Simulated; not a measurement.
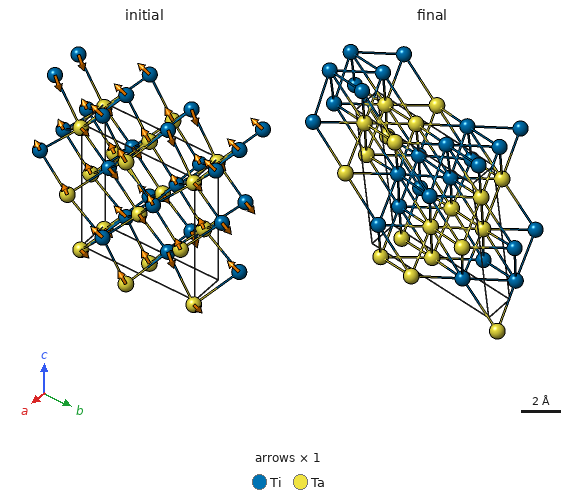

The structure of crystalline TaTi (built on the rock salt_225 type) (coarse preliminary run) before (left) and after (right) a relaxation, at one scale. The orange arrows give the displacements (the part carried along by the change of the cell is left out), at their true length.

The picture is a ball-and-stick view of the cell of the calculation, seen slightly off an axis.

Theory: DFT PBE, scalar-relativistic, plane waves, PAW.

The input:
```yaml
crystal:
  lattice:
    - [0.0119935951, 2.6576056532, 2.6466848583]
    - [5.4388963503, 2.684428392, -2.649520407]
    - [-5.4262136643, 2.6477585158, -2.6608249111]
  atoms:
    - { symbol: Ti, position: [0.0058110593, 0.2409422784, 0.7467828771] }
    - { symbol: Ti, position: [0.4919264634, 0.7330356103, 0.7445124564] }
    - { symbol: Ti, position: [0.4841901764, 0.2862118057, 0.2760869212] }
    - { symbol: Ti, position: [-0.0211033291, 0.7589285268, 0.2871790734] }
    - { symbol: Ta, position: [0.0021132223, 0.5085441234, 0.4877725029] }
    - { symbol: Ta, position: [0.5618562723, 0.9904591274, 0.5091162598] }
    - { symbol: Ta, position: [0.4651776533, 0.4883013646, -0.0163791611] }
    - { symbol: Ta, position: [0.0100284819, -0.0064228366, -0.0350709296] }
basis:
  ecutwfc: 420
kpoints:
  mp_grid: { grid: [6, 4, 4] }
hamiltonian:
  xc: pbe
scf:
  occupations: { method: gaussian, width: 0.1 }
output:
  forces: true
  stress: true
  eigenvalues: true
relax:
  adjacent_minimum: "off"
  f_tol: 0.015
  max_steps: 120
  cell: { stress_tol: 0.15 }
```

Run as
```bash
dft run input.yaml --threads 1 --pin off --max-ram 2560MiB --backend cpu --events-out ev --progress --plain --runs-dir out
```

Q: What changed between the two?

A: The run was cut off at its time limit before the relaxation converged, so the last structure is only a point on the way. The energy falls by 9.327 eV per cell of the calculation in 20 accepted moves (21 points after the start). Largest force component: 3.3 eV/Å at the start, 0.022 eV/Å at the end. The pressure goes from 4.00 to −0.06 GPa. The line search rejected the trial step at point 8 of the run, counted from 0. Ti4 moves most relative to the cell: 0.96 Å along [0 1 −2]. By element the largest moves are Ti 0.96 Å, Ta 0.89 Å. Cell: a 3.751 → 3.332 Å (−11.2 %), b 6.619 → 7.213 Å (+9.0 %), c 6.598 → 7.202 Å (+9.1 %), α 110.6° → 124.9°, β 90.2° → 90.4°. Volume −7.4 %. Among the contacts that change: Ti2–Ti4 4.019 → 2.882 Å, Ti3–Ti4 4.007 → 2.901 Å, Ti2–Ti4 (another image) 3.965 → 2.869 Å, Ti3–Ti4 (another image) 3.963 → 2.890 Å. New near contacts form: Ta5–Ta6 (3.54 → 2.85 Å), Ta5–Ta6 (3.79 → 2.87 Å), Ta5–Ta7 (3.72 → 2.83 Å), Ta5–Ta7 (3.85 → 2.81 Å). Among the angles between lasting bonds that change: Ta6–Ti1–Ta7 178.8° → 112.1°, Ti1–Ta7–Ti4 174.9° → 110.5°, Ta6–Ti4–Ta7 174.6° → 112.8°. The space group stays P1 (No. 1). The run took 11 min on 1 thread of Intel(R) Xeon(R) 6975P-C (Granite Rapids) (shared host), peak memory 0.69 GiB.
